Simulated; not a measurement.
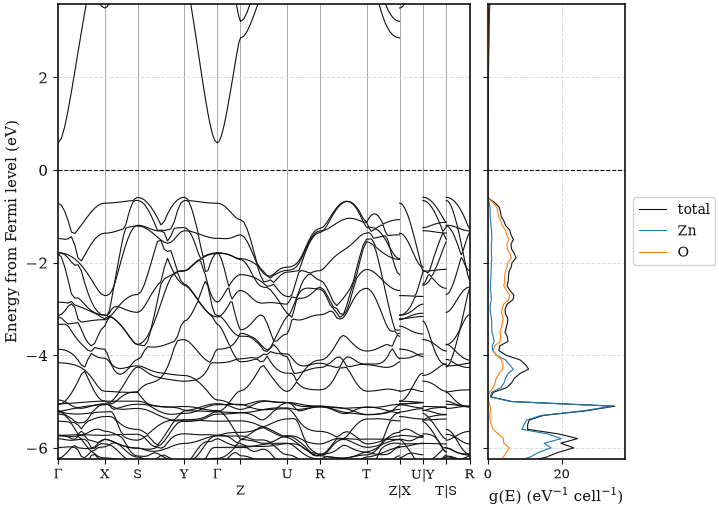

Band structure and density of states. Energies are counted from the Fermi level. The partial curves are projected on Löwdin-orthogonalised atomic shells.

Q: What lattice type does the k path imply?

A: A primitive orthorhombic lattice: the path Γ–X–S–Y–Γ–Z–U–R–T–Z|X–U|Y–T|S–R runs through the special points of its Brillouin zone.

Input of the run:

```
crystal:
  lattice:
    - [3.053843991, 0.0, 0.0]
    - [0.0, 4.3088263174, 0.0]
    - [0.0, 0.0, 6.0945176815]
  atoms:
    - { symbol: Mg, position: [0.5, 0.5, 0.0] }
    - { symbol: Zn, position: [0.0, 0.0, 0.7504829168] }
    - { symbol: Zn, position: [0.0, 0.0, 0.2495170832] }
    - { symbol: Zn, position: [0.5, 0.5, 0.5] }
    - { symbol: O, position: [0.0, 0.5, 0.2446922422] }
    - { symbol: O, position: [0.0, 0.5, 0.7553077578] }
    - { symbol: O, position: [0.5, 0.0, 0.0] }
    - { symbol: O, position: [0.5, 0.0, 0.5] }
basis:
  ecutwfc: 420
kpoints:
  mp_grid: { grid: [10, 6, 6] }
  band_path:
    path:
      - [[0.0, 0.0, 0.0], [0.5, 0.0, 0.0], [0.5, 0.5, 0.0], [0.0, 0.5, 0.0], [0.0, 0.0, 0.0], [0.0, 0.0, 0.5], [0.5, 0.0, 0.5], [0.5, 0.5, 0.5], [0.0, 0.5, 0.5], [0.0, 0.0, 0.5]]
      - [[0.5, 0.0, 0.0], [0.5, 0.0, 0.5]]
      - [[0.0, 0.5, 0.0], [0.0, 0.5, 0.5]]
      - [[0.5, 0.5, 0.0], [0.5, 0.5, 0.5]]
    npoints: 14
hamiltonian:
  xc: pbe
scf:
  occupations: { method: gaussian, width: 0.02 }
  n_extra_bands: 20
output:
  forces: true
  stress: true
  eigenvalues: true
  populations: true
  dos: { projected: true, de: 0.02, nscf_kmesh: { grid: [15, 9, 9] } }
  bader: true
  write_density: true
  write_potential: true
  elf: true
  volumetric_format: npy
```

Command:
```bash
dft run input.yaml --threads 1 --pin off --max-ram 2560MiB --backend cpu --events-out ev --progress --plain --runs-dir out
```

Q: What does the band structure say about the gap?

A: The bands leave a gap. The gap along this path is 1.17 eV and indirect, from the valence-band top at Y to the conduction-band bottom at Γ; the smallest direct gap is 1.30 eV, at Γ.

Q: Where is the tallest peak in the window, and which states make it?

A: The tallest peak in the window is at −5.1 eV; by projected weight it is Zn almost alone.

Q: How many bands meet at the valence-band top?

A: The top valence level at Y is a single band, not degenerate (spin aside). The next level lies only 0.07 eV lower.

Q: Which states form the top of the valence band?

A: By projected weight, the top eV of the valence band is O (80 %) and Zn (20 %).

The structure is an invented one, so it need not be a known or stable phase.

The PBE single point behind this (8 atoms in its input) needed 4.7 min on one thread of Intel Xeon at 2.5 GHz (Skylake/Cascade Lake), with a peak memory of 0.77 GiB. The host was shared, so the time is rough. The program was a development build.
